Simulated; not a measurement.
System: Bi, space group P6/mmm (No. 191).

Starting cell:
```
CELL_PARAMETERS angstrom
5.77436 0.00000 0.00000
-2.88718 5.00075 0.00000
0.00000 0.00000 3.39564
ATOMIC_POSITIONS crystal
Bi 0.00000 0.00000 0.00000
Bi 0.33333 0.66667 0.50000
Bi 0.66667 0.33333 0.50000
```

Input of one of the runs behind the figure:
```
crystal:
  lattice:
    - [5.6963230038, 0.0, 0.0]
    - [-2.8481615019, 4.9331604295, 0.0]
    - [0.0, 0.0, 3.3497454286]
  atoms:
    - { symbol: Bi, position: [0.0, 0.0, 0.0] }
    - { symbol: Bi, position: [0.3333333333, 0.6666666667, 0.5] }
    - { symbol: Bi, position: [0.6666666667, 0.3333333333, 0.5] }
hamiltonian:
  xc: revpbe
  pseudopotentials:
    kind: paw
    paw:
      Bi: "pseudopotentials/Bi.paw"
basis:
  ecutwfc: 420
  fft_grid_basis: typed
kpoints:
  mp_grid: { grid: [7, 7, 11], shift: [0, 0, 0] }
magnetization:
  spin_polarized: false
scf:
  occupations: { method: fermi_dirac, width: 0.1 }
  lower_state_search: "off"
output:
  stress: true
```

Method: plane-wave DFT, scalar-relativistic PAW made under PBE with cores redone for the functional, no dispersion; the given relaxed cell is scaled uniformly, energy at zero smearing counts from the unscaled cell, pressure at the given Fermi-Dirac smearing is positive in compression. Level: revPBE, no spin polarisation.

```tsv
setting	value
wave cutoff	420 eV
smearing width	0.1 eV
k mesh	7×7×11
```

V(given) is 32.68 Å³/atom.

Describe the result: the energy change per atom and pressure against V/V(given). The V/V(given) takes the values 0.88, 0.92, 0.96, 1.00, 1.04, 1.08, 1.12.

A third-order Birch–Murnaghan fit gives V0 = 32.75 Å³/atom, B0 = 47 GPa and B′ = 4.3. The energy change per atom is 89.94 meV at V/V(given) 0.88 and 54.55 meV at 1.12; the lowest computed point is at V/V(given) 1.00 (0.00 meV), and no other minimum shows. The pressure falls from 8.19 GPa at V/V(given) 0.88 to −4.07 GPa at 1.12, and changes sign near 1.00.

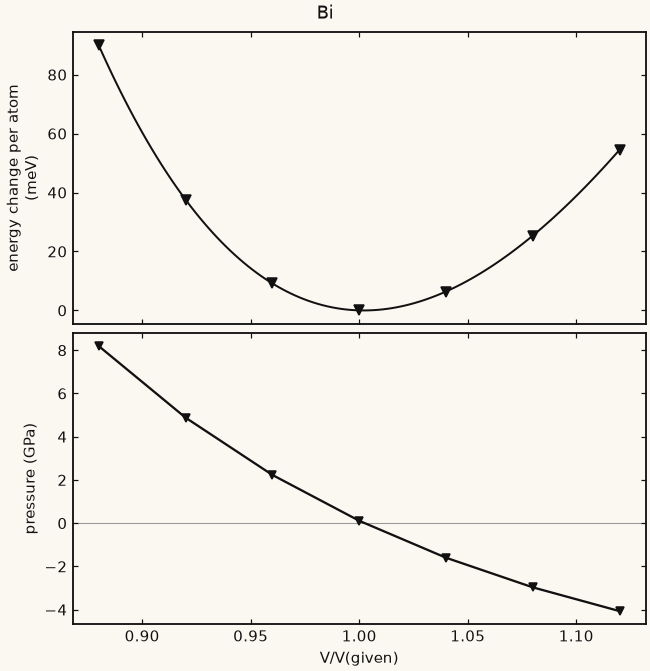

Timing: 7 timed runs behind this (revPBE equation of state; inputs of 3 atoms) needed 1.3 to 2.4 s of wall time each (median 1.8 s), on 2 threads of Intel Xeon 6975P-C (Granite Rapids). The hosts were shared, so the times are rough. The program was a development build.
